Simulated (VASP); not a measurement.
Run report: AlGaN2, geometry relaxation (part 3 of 3)

The same run, continued: AlGaN2 (P4/mmm, 4 atoms in the cell); Kohn-Sham DFT of a periodic cell, PBE, VASP PAW PBE potentials, recommended, no spin polarisation (VASP 6.6.1); cutoff 520 eV, 4×4×5 k-mesh, Gaussian smearing of 0.15 eV. The structure was made by swapping elements on the sites of another compound; it need not be a known phase.

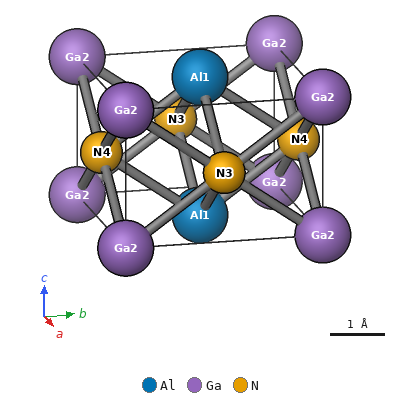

**Figure 1.** The geometry at step 5 of the log (ball-and-stick view of the cell of the calculation, seen slightly off an axis; atoms are numbered from 1 in the order of the input).

Parts of OUTCAR, continued
```
  FORCE on cell =-STRESS in cart. coord.  units (eV):
  Direction    XX          YY          ZZ          XY          YZ          ZX
  --------------------------------------------------------------------------------------
  -------------------------------------------------------------------------------------
  Total       -1.2700428     -1.2700428      1.0723203      0.0000000     -0.0000000      0.0000000
  in kB      -51.9924995    -51.9924995     43.8982161      0.0000000     -0.0000000      0.0000000
  external PRESSURE =     -20.0289276 kB  Pullay stress =       0.0000000 kB

 VOLUME and BASIS-vectors are now :
 -----------------------------------------------------------------------------
  energy-cutoff  :      520.00
  volume of cell :       39.14
      direct lattice vectors                 reciprocal lattice vectors
     3.811381237  0.000000000  0.000000000     0.262372074 -0.000000000  0.000000000
    -0.000000000  3.811381237  0.000000000     0.000000000  0.262372074  0.000000000
    -0.000000000  0.000000000  2.694160387    -0.000000000 -0.000000000  0.371173151

 POSITION                                       TOTAL-FORCE (eV/Angst)
 -----------------------------------------------------------------------------------
      1.90569      1.90569      0.00000        -0.000000      0.000000      0.000000
      0.00000      0.00000      0.00000         0.000000      0.000000      0.000000
     -0.00000      1.90569      1.34708        -0.000000      0.000000      0.000000
      1.90569      0.00000      1.34708         0.000000      0.000000      0.000000
 -----------------------------------------------------------------------------------
    total drift:                               -0.000000      0.000000      0.000000

  FREE ENERGIE OF THE ION-ELECTRON SYSTEM (eV)
  ---------------------------------------------------
  free  energy   TOTEN  =       -20.2974344284 eV

  energy  without entropy=      -20.2759464129  energy(sigma->0) =      -20.28669042

--------------------------------------- Ionic step        9  -------------------------------------------

 number of electron      25.9999963 magnetization

------------------------ aborting loop because EDIFF is reached ----------------------------------------

  FORCE on cell =-STRESS in cart. coord.  units (eV):
  Direction    XX          YY          ZZ          XY          YZ          ZX
  --------------------------------------------------------------------------------------
  -------------------------------------------------------------------------------------
  Total        0.2938696      0.2938696     -0.5266259      0.0000000      0.0000000      0.0000000
  in kB       12.2412886     12.2412886    -21.9368710      0.0000000      0.0000000      0.0000000
  external PRESSURE =       0.8485688 kB  Pullay stress =       0.0000000 kB

 VOLUME and BASIS-vectors are now :
 -----------------------------------------------------------------------------
  energy-cutoff  :      520.00
  volume of cell :       38.46
      direct lattice vectors                 reciprocal lattice vectors
     3.753498551 -0.000000000  0.000000000     0.266418113 -0.000000000  0.000000000
    -0.000000000  3.753498551  0.000000000    -0.000000000  0.266418113  0.000000000
    -0.000000000 -0.000000000  2.730018409    -0.000000000 -0.000000000  0.366297896

 POSITION                                       TOTAL-FORCE (eV/Angst)
 -----------------------------------------------------------------------------------
      1.87675      1.87675      0.00000        -0.000000     -0.000000      0.000000
     -0.00000     -0.00000      2.73002        -0.000000     -0.000000      0.000000
      3.75350      1.87675      1.36501         0.000000     -0.000000      0.000000
      1.87675     -0.00000      1.36501         0.000000      0.000000      0.000000
 -----------------------------------------------------------------------------------
    total drift:                                0.000000      0.000000     -0.000000

  FREE ENERGIE OF THE ION-ELECTRON SYSTEM (eV)
  ---------------------------------------------------
  free  energy   TOTEN  =       -20.3165382958 eV

  energy  without entropy=      -20.2982870360  energy(sigma->0) =      -20.30741267

--------------------------------------- Ionic step       10  -------------------------------------------

 number of electron      25.9999952 magnetization

 Free energy of the ion-electron system (eV)
  ---------------------------------------------------
  ext. energy  EPLUGINS =         0.00000000
  ---------------------------------------------------
  free energy    TOTEN  =       -20.31865508 eV

  energy without entropy =      -20.30082414  energy(sigma->0) =      -20.30973961

 E-fermi :   8.9088     XC(G=0): -12.4207     alpha+bet :-16.5372

 val. band max:        8.7793537738   @ k =   0.2500   0.2500   0.4000
 cond. band min:       8.9186424170   @ k =   0.2500   0.2500   0.0000
 fundamental gap:      0.1392886432
 Fermi energy:         8.9088198051

 k-point     1 :       0.0000    0.0000    0.0000
  band No.  band energies     occupation
      1      -8.5638      2.00000
      2      -6.5144      2.00000
      3      -6.2062      2.00000
      4      -5.9820      2.00000
      5      -5.8288      2.00000
      6      -5.8288      2.00000
      7      -3.4173      2.00000
      8       2.4473      2.00000
      9       2.4473      2.00000
     10       6.8588      2.00000
     11       7.2736      2.00000
     12       7.7093      2.00000
     13       7.7093      2.00000
     14       8.7233      1.91975
     15       9.2764      0.00053
     16      16.9479      0.00000
     17      17.5321      0.00000

 k-point     2 :       0.2500    0.0000    0.0000
  band No.  band energies     occupation
      1      -8.0759      2.00000
      2      -6.4974      2.00000
      3      -6.2024      2.00000
      4      -6.0016      2.00000
      5      -5.8432      2.00000
      6      -5.8283      2.00000
      7      -4.3464      2.00000
      8       2.2515      2.00000
      9       3.0012      2.00000
     10       5.2244      2.00000
     11       6.5701      2.00000
     12       7.5948      2.00000
     13       9.0414      0.21135
     14       9.4963      0.00000
     15      10.9864      0.00000
     16      15.8224      0.00000
     17      17.4640      0.00000

 k-point     3 :       0.5000    0.0000    0.0000
  band No.  band energies     occupation
      1      -7.1124      2.00000
      2      -6.6244      2.00000
      3      -6.2031      2.00000
      4      -6.0208      2.00000
      5      -5.8575      2.00000
      6      -5.8277      2.00000
      7      -5.5819      2.00000
      8       2.9875      2.00000
      9       3.3405      2.00000
     10       4.3744      2.00000
     11       4.7101      2.00000
     12       8.2173      2.00000
     13       8.5020      1.99987
     14      12.3945      0.00000
     15      13.0363      0.00000
     16      14.5466      0.00000
     17      15.7881      0.00000

 k-point     4 :       0.2500    0.2500    0.0000
  band No.  band energies     occupation
      1      -7.6094      2.00000
      2      -6.4379      2.00000
      3      -6.1985      2.00000
      4      -6.0273      2.00000
      5      -5.8428      2.00000
      6      -5.8425      2.00000
      7      -4.7257      2.00000
      8       0.4925      2.00000
      9       2.8816      2.00000
     10       5.2717      2.00000
     11       7.8743      2.00000
     12       8.2694      2.00000
     13       8.9186      0.92621
     14      10.4538      0.00000
     15      11.7044      0.00000
     16      15.2909      0.00000
     17      16.7304      0.00000

 k-point     5 :       0.5000    0.2500    0.0000
  band No.  band energies     occupation
      1      -6.7386      2.00000
      2      -6.3902      2.00000
      3      -6.1983      2.00000
      4      -6.0280      2.00000
      5      -5.8569      2.00000
      6      -5.8421      2.00000
      7      -5.6425      2.00000
      8       0.3918      2.00000
      9       1.1677      2.00000
     10       7.1543      2.00000
     11       7.3363      2.00000
     12       8.4018      2.00000
     13       8.5494      1.99930
     14      12.5616      0.00000
     15      13.0091      0.00000
     16      15.1665      0.00000
     17      15.2442      0.00000

 [... the levels of 12 k-points are left out ...]

 k-point    18 :       0.5000    0.5000    0.4000
  band No.  band energies     occupation
      1      -6.5716      2.00000
      2      -6.5716      2.00000
      3      -6.0106      2.00000
      4      -5.8914      2.00000
      5      -5.7957      2.00000
      6      -3.8234      2.00000
      7      -3.8234      2.00000
      8       1.6391      2.00000
      9       1.9760      2.00000
     10       2.8674      2.00000
     11       2.8674      2.00000
     12       6.9621      2.00000
     13       8.7352      1.89828
     14       9.4032      0.00000
     15       9.4719      0.00000
     16      17.1730      0.00000
     17      17.1731      0.00000

------------------------ aborting loop because EDIFF is reached ----------------------------------------

  FORCE on cell =-STRESS in cart. coord.  units (eV):
  Direction    XX          YY          ZZ          XY          YZ          ZX
  --------------------------------------------------------------------------------------
  -------------------------------------------------------------------------------------
  Total        0.0231900      0.0231900     -0.0600675      0.0000000     -0.0000000     -0.0000000
  in kB        0.9622185      0.9622185     -2.4923688      0.0000000     -0.0000000     -0.0000000
  external PRESSURE =      -0.1893106 kB  Pullay stress =       0.0000000 kB

 VOLUME and BASIS-vectors are now :
 -----------------------------------------------------------------------------
  energy-cutoff  :      520.00
  volume of cell :       38.61
      direct lattice vectors                 reciprocal lattice vectors
     3.766343835 -0.000000000  0.000000000     0.265509482 -0.000000000  0.000000000
    -0.000000000  3.766343835  0.000000000    -0.000000000  0.265509482  0.000000000
    -0.000000000 -0.000000000  2.722060823    -0.000000000 -0.000000000  0.367368720

 POSITION                                       TOTAL-FORCE (eV/Angst)
 -----------------------------------------------------------------------------------
      1.88317      1.88317      0.00000        -0.000000     -0.000000      0.000000
      0.00000     -0.00000      0.00000         0.000000      0.000000      0.000000
     -0.00000      1.88317      1.36103        -0.000000     -0.000000      0.000000
      1.88317     -0.00000      1.36103         0.000000      0.000000      0.000000
 -----------------------------------------------------------------------------------
    total drift:                               -0.000000     -0.000000      0.000000

  FREE ENERGIE OF THE ION-ELECTRON SYSTEM (eV)
  ---------------------------------------------------
  free  energy   TOTEN  =       -20.3186550816 eV

  energy  without entropy=      -20.3008241393  energy(sigma->0) =      -20.30973961

 reached required accuracy - stopping structural energy minimisation
```

CONTCAR
```
AlGaN2
   1.00000000000000
     3.7663438346338562   -0.0000000000000000    0.0000000000000000
    -0.0000000000000000    3.7663438346338562    0.0000000000000000
    -0.0000000000000000   -0.0000000000000000    2.7220608228351915
  Al              Ga              N
     1     1     2
Direct
     0.5000000000000000    0.5000000000000000    0.0000000000000000
     0.0000000000000000    0.0000000000000000    0.0000000000000000
     0.0000000000000000    0.5000000000000000    0.5000000000000000
     0.5000000000000000    0.0000000000000000    0.5000000000000000

  0.00000000E+00  0.00000000E+00  0.00000000E+00
  0.00000000E+00  0.00000000E+00  0.00000000E+00
  0.00000000E+00  0.00000000E+00  0.00000000E+00
  0.00000000E+00  0.00000000E+00  0.00000000E+00
```

Trajectory as extended XYZ (Å, eV, eV/Å), 10 frames, from step=0 to step=9
```
4
Lattice="3.5646 0.0000 0.0000 0.0000 3.5646 0.0000 0.0000 0.0000 3.4873" Properties=species:S:1:pos:R:3:forces:R:3 step=0 energy=-17.57904
Al    1.7823    1.7823    0.0000    0.0000   0.0000   0.0000
Ga    0.0000    0.0000    0.0000    0.0000   0.0000   0.0000
N     0.0000    1.7823    1.7437    0.0000   0.0000   0.0000
N     1.7823    0.0000    1.7437    0.0000   0.0000   0.0000
4
Lattice="3.7817 0.0000 0.0000 0.0000 3.7817 0.0000 0.0000 0.0000 3.0373" Properties=species:S:1:pos:R:3:forces:R:3 step=1 energy=-19.67562
Al    1.8908    1.8908    0.0000    0.0000   0.0000   0.0000
Ga    0.0000    0.0000    0.0000    0.0000   0.0000   0.0000
N     0.0000    1.8908    1.5186    0.0000   0.0000   0.0000
N     1.8908    0.0000    1.5186    0.0000   0.0000   0.0000
4
Lattice="4.3747 0.0000 0.0000 0.0000 4.3747 0.0000 0.0000 0.0000 1.8077" Properties=species:S:1:pos:R:3:forces:R:3 step=2 energy=-10.63842
Al    2.1873    2.1873    0.0000    0.0000   0.0000   0.0000
Ga    0.0000    0.0000    0.0000    0.0000   0.0000   0.0000
N     0.0000    2.1873    0.9038    0.0000   0.0000   0.0000
N     2.1873    0.0000    0.9038    0.0000   0.0000   0.0000
4
Lattice="3.8844 0.0000 0.0000 0.0000 3.8844 0.0000 0.0000 0.0000 2.8243" Properties=species:S:1:pos:R:3:forces:R:3 step=3 energy=-20.12839
Al    1.9422    1.9422    0.0000    0.0000   0.0000   0.0000
Ga    0.0000    0.0000    0.0000    0.0000   0.0000   0.0000
N     0.0000    1.9422    1.4121    0.0000   0.0000   0.0000
N     1.9422    0.0000    1.4121    0.0000   0.0000   0.0000
4
Lattice="3.7569 0.0000 0.0000 -0.0000 3.7569 0.0000 -0.0000 0.0000 2.5971" Properties=species:S:1:pos:R:3:forces:R:3 step=4 energy=-20.20398
Al    1.8785    1.8785    0.0000    0.0000   0.0000   0.0000
Ga    0.0000    0.0000    0.0000    0.0000   0.0000   0.0000
N     0.0000    1.8785    1.2986    0.0000   0.0000   0.0000
N     1.8785    0.0000    1.2986    0.0000   0.0000   0.0000
4
Lattice="3.8099 0.0000 0.0000 -0.0000 3.8099 0.0000 -0.0000 0.0000 2.6915" Properties=species:S:1:pos:R:3:forces:R:3 step=5 energy=-20.29752
Al    1.9049    1.9049    0.0000    0.0000   0.0000   0.0000
Ga    0.0000    0.0000    0.0000    0.0000   0.0000   0.0000
N     0.0000    1.9049    1.3458    0.0000   0.0000   0.0000
N     1.9049    0.0000    1.3458    0.0000   0.0000   0.0000
4
Lattice="3.8135 0.0000 0.0000 -0.0000 3.8135 0.0000 -0.0000 0.0000 2.6979" Properties=species:S:1:pos:R:3:forces:R:3 step=6 energy=-20.29706
Al    1.9067    1.9067    0.0000    0.0000   0.0000   0.0000
Ga    0.0000    0.0000    0.0000    0.0000   0.0000   0.0000
N     0.0000    1.9067    1.3489    0.0000   0.0000   0.0000
N     1.9067    0.0000    1.3489    0.0000   0.0000   0.0000
4
Lattice="3.8114 0.0000 0.0000 -0.0000 3.8114 0.0000 -0.0000 0.0000 2.6942" Properties=species:S:1:pos:R:3:forces:R:3 step=7 energy=-20.29743
Al    1.9057    1.9057    0.0000    0.0000   0.0000   0.0000
Ga    0.0000    0.0000    0.0000    0.0000   0.0000   0.0000
N     0.0000    1.9057    1.3471    0.0000   0.0000   0.0000
N     1.9057    0.0000    1.3471    0.0000   0.0000   0.0000
4
Lattice="3.7535 -0.0000 0.0000 -0.0000 3.7535 0.0000 -0.0000 -0.0000 2.7300" Properties=species:S:1:pos:R:3:forces:R:3 step=8 energy=-20.31654
Al    1.8767    1.8767    0.0000    0.0000   0.0000   0.0000
Ga    0.0000    0.0000    2.7300    0.0000   0.0000   0.0000
N     3.7535    1.8767    1.3650    0.0000   0.0000   0.0000
N     1.8767    0.0000    1.3650    0.0000   0.0000   0.0000
4
Lattice="3.7663 -0.0000 0.0000 -0.0000 3.7663 0.0000 -0.0000 -0.0000 2.7221" Properties=species:S:1:pos:R:3:forces:R:3 step=9 energy=-20.31866
Al    1.8832    1.8832    0.0000    0.0000   0.0000   0.0000
Ga    0.0000    0.0000    0.0000    0.0000   0.0000   0.0000
N     0.0000    1.8832    1.3610    0.0000   0.0000   0.0000
N     1.8832    0.0000    1.3610    0.0000   0.0000   0.0000
```

This output came from the following input.

INCAR
```
ALGO     = Fast           # electronic algorithm
EDIFF    = 1E-4           # SCF threshold, eV
EDIFFG   = -0.08          # ionic threshold
ENCUT    = 520            # plane-wave cutoff, eV
GGA      = PE             # functional
IBRION   = 2              # ionic algorithm
ISIF     = 3              # what is computed and relaxed
ISMEAR   = 0              # smearing method
LASPH    = T              # aspherical terms in the spheres
LCHARG   = F              # write CHGCAR
LREAL    = F              # projectors in reciprocal space
LWAVE    = F              # write WAVECAR
NELM     = 60             # most SCF steps
NSW      = 24             # ionic steps
PREC     = Normal         # precision mode
SIGMA    = 0.15           # smearing width, eV
```

KPOINTS
```
k-points
0
Gamma
  4 4 5
```

POSCAR
```
AlGaN2
1.0
    3.5646396000      0.0000000000      0.0000000000
    0.0000000000      3.5646396000      0.0000000000
    0.0000000000      0.0000000000      3.4873340300
Al Ga N
1 1 2
Direct
    0.5000000000      0.5000000000      0.0000000000
    0.0000000000      0.0000000000      0.0000000000
    0.0000000000      0.5000000000      0.5000000000
    0.5000000000      0.0000000000      0.5000000000
```

Command:
```bash
cat potpaw_PBE.64/Al/POTCAR potpaw_PBE.64/Ga_d/POTCAR potpaw_PBE.64/N/POTCAR > POTCAR
mpirun -np 1 vasp_std > vasp.out
```

Results in brief

```json
{"quantity": "outcome", "value": "converged"}
{"quantity": "space group (tolerance 0.01 Å)", "value": "P4/mmm (123)"}
{"quantity": "electrons treated", "value": "26"}
{"quantity": "free energy", "value": "−20.3187 eV"}
{"quantity": "Fermi energy", "value": "8.909 eV"}
{"quantity": "gap on the k-point mesh", "value": "none (metallic)"}
{"quantity": "pressure", "value": "−0.02 GPa"}
{"quantity": "final volume", "value": "38.61 Å³"}
{"quantity": "largest force (length of the vector) at the end", "value": "under 0.001 eV/Å"}
{"quantity": "final cell", "value": "a = 3.766 Å, b = 3.766 Å, c = 2.722 Å, α = 90.00°, β = 90.00°, γ = 90.00°"}
{"quantity": "hardware", "value": "1 thread of AMD EPYC (Zen 4), 64 GiB of memory available, shared host"}
{"quantity": "wall time", "value": "48 s"}
{"quantity": "peak memory", "value": "0.11 GiB"}
```

The volume changed by more than 5 % on the plane waves of the start, so the result carries a basis error; a second relaxation from the end is advised.
